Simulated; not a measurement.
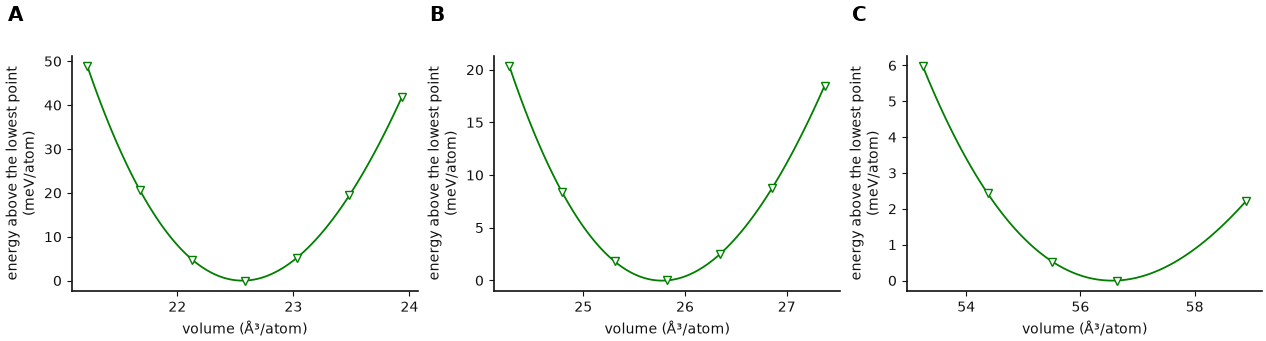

Each panel shows the energy above the lowest point against volume for one of these solids: Ba, Fd-3m (No. 227); Nb, Fd-3m (No. 227); Re, Fd-3m (No. 227).

Calculation (development build): equation of state of a cubic crystal from periodic Kohn-Sham density functional theory without spin, third-order Birch-Murnaghan fit to the free energies; pressure corrected for the finite basis. Level: PBE.

Match the panels to the solids.

A is Re (energy above the lowest point from 0.0 meV/atom to 48.8 meV/atom, V0 22.56 Å³/atom, B0 178 GPa); B is Nb (energy above the lowest point from 0.0 meV/atom to 20.3 meV/atom, V0 25.77 Å³/atom, B0 66.8 GPa); C is Ba (energy above the lowest point from 0.00 meV/atom to 5.97 meV/atom, V0 56.56 Å³/atom, B0 8.25 GPa).

For Ba, limits of the calculation: cubic model structure, not the ambient form.

For Nb, limits of the calculation: cubic model structure, not the ambient form.

For Re, limits of the calculation: cubic model structure, not the ambient form.
